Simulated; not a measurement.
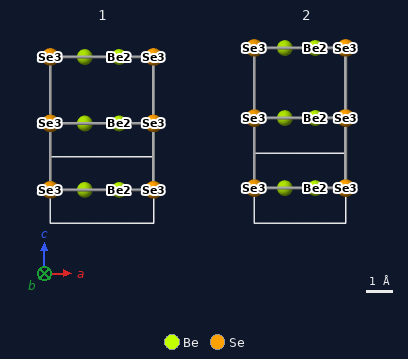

Two geometries of crystalline Be2Se (a generated structure, set up in P6/mmm) (coarse preliminary run), drawn at one scale. One is the start of a relaxation, the other its converged end. The picture is a ball-and-stick view of the cell of the calculation, repeated 1 × 1 × 3 with one cell outlined, seen along the b axis.

Method: DFT PBE, scalar-relativistic, plane waves, PAW. Settings: plane-wave cutoff 420 eV; k-point mesh 6 × 6 × 6; occupations gaussian; smearing width 0.1 eV; no spin polarisation; cell and atoms relaxed; force threshold 0.04 eV/Å; at most 70 steps.

Which geometry has the lower energy?

Structure 2 is the relaxed one. After 7 accepted moves (8 points after the start) the energy has fallen by 219 meV per atom. All forces vanish by symmetry, so only the cell relaxes. The pressure goes from −10.41 to 0.09 GPa. At 1 point the geometry stayed and the basis and grid were re-selected for the new cell (energy shift of 0.2 meV per atom at most each time). No atom moves by more than 0.005 Å relative to the cell. The volume changes by −17.4 %, with a = b 4.734 → 4.191 Å (−11.5 %), c 2.641 → 2.784 Å (+5.4 %). Among the contacts that change: Be–Se 2.733 → 2.420 Å, Se–Se 2.641 → 2.784 Å. The space group stays P6/mmm (No. 191).

Limits of the set-up: the k-point mesh may be coarse for a cell with partly filled bands.

Time and hardware: the PBE cell relaxation behind this (3 atoms in its input) took 9.2 s on one thread of AMD EPYC 7R43 (Zen 3), with a peak memory of 0.38 GiB. The command was `dft run input.yaml --threads 1 --pin off --max-ram 2560MiB --backend cpu --events-out ev --progress --plain --runs-dir out`. The host was shared, so the time is rough. The program was a development build.
